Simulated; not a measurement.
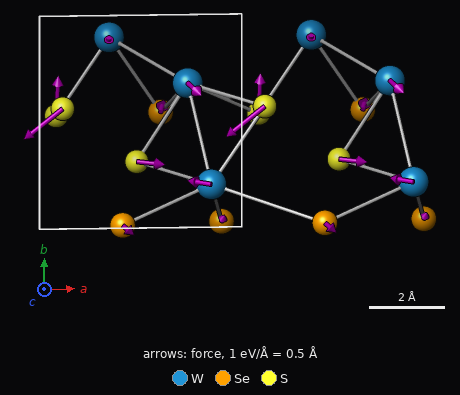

Starting geometry of an amorphous cell of composition WSeS (coarse preliminary run) with the computed forces as purple arrows. The picture is a ball-and-stick view of the cell of the calculation, repeated 2 × 1 × 1 with one cell outlined, seen along the c axis.

Case: atoms packed at random at 1.00 times the crystal's volume.

Computed with DFT PBEsol, scalar-relativistic, plane waves, PAW.

Input
```yaml
crystal:
  lattice:
    - [5.406667, 0.018135, 0.122963]
    - [0.018135, 5.754583, -0.504086]
    - [0.122963, -0.504086, 5.620551]
  atoms:
    - { symbol: W, position: [0.3440816305, 0.8976713715, 0.2911331587] }
    - { symbol: W, position: [0.8501028254, 0.2009209493, 0.7211906043] }
    - { symbol: W, position: [0.7332367459, 0.677909179, 0.5691272047] }
    - { symbol: Se, position: [0.9004293504, 0.0267770728, 0.1624964067] }
    - { symbol: Se, position: [0.4112186871, 0.0135393199, 0.8389521072] }
    - { symbol: Se, position: [0.5990345372, 0.5433303137, 0.0169612436] }
    - { symbol: S, position: [0.0830985119, 0.5318771397, 0.265078888] }
    - { symbol: S, position: [0.1146645159, 0.5646616912, 0.7696431257] }
    - { symbol: S, position: [0.4811805018, 0.3118808221, 0.4508098579] }
  symmetry: { detect: false }
basis:
  ecutwfc: 420
kpoints:
  mp_grid: { grid: [3, 2, 3], shift: [0.0, 0.5, 0.0] }
hamiltonian:
  xc: pbesol
scf:
  occupations: { method: gaussian, width: 0.1 }
  lower_state_search: "off"
output:
  forces: true
  stress: true
  eigenvalues: true
relax:
  adjacent_minimum: "off"
  f_tol: 0.04
  max_steps: 70
  cell: { stress_tol: 0.3 }
```

Launched with:
```bash
dft run input.yaml --threads 2 --pin off --max-ram 4096MiB --backend cpu --events-out ev --progress --plain --runs-dir out
```

> Is this structure relaxed? If not, where do the atoms go?

It isn't relaxed: the largest force vector, on S8, is 2.73 eV/Å. The final displacements follow the starting forces only in part (cosine between the two patterns 0.59). S8 moves most relative to the cell: 1.29 Å along [−1 −2 −1]. By element the largest moves are S 1.29 Å, W 1.11 Å, Se 0.98 Å. The drawn cell changes as follows: a 5.408 → 6.086 Å (+12.5 %), b 5.777 → 6.336 Å (+9.7 %), c 5.644 → 4.899 Å (−13.2 %), α 100.1° → 114.2°, β 87.5° → 86.7°, γ 89.7° → 88.1°; the volume changes by −1.0 %. Near-neighbour distances that change, for instance: W2–Se6 5.224 → 2.628 Å, Se4–S7 5.408 → 3.090 Å, W1–S8 4.436 → 2.413 Å, Se5–Se6 5.006 → 2.990 Å. New bonds form: W1–S8 (4.44 → 2.41 Å), W1–W2 (3.74 → 2.79 Å), W2–S7 (4.40 → 2.45 Å), W2–Se6 (another periodic image) (5.22 → 2.63 Å). Bonds break: W1–W3 (3.08 → 4.41 Å), W2–Se6 (2.68 → 4.22 Å). Among the angles between lasting bonds that change: W3–W2–Se4 66.6° → 120.5°, Se5–W1–Se6 120.6° → 68.2°, W1–Se5–W3 62.9° → 112.6°. The energy falls by 6.564 eV per cell of the calculation in 20 accepted moves (22 points after the start). Largest force component: 2.1 eV/Å at the start, 0.034 eV/Å at the end. Pressure: −16.30 GPa at the start and −0.07 GPa at the end. The line search rejected the trial step at point 15 of the run, counted from 0. At 1 point the geometry stayed and the basis and grid were re-selected for the new cell (energy shift of 11.5 meV per cell of the calculation at most each time).

Limits of the set-up: the k-point mesh is coarse for a cell with partly filled bands; the periodic images lie only 5.4 Å apart, so the values are limited by the cell's size.

Run time: the PBEsol cell relaxation behind this (9 atoms in its input) took 2.6 min (wall time) on 2 threads of Intel Xeon Platinum 8259CL (Skylake/Cascade Lake). The host was shared, so the time is rough. The program was a development build.
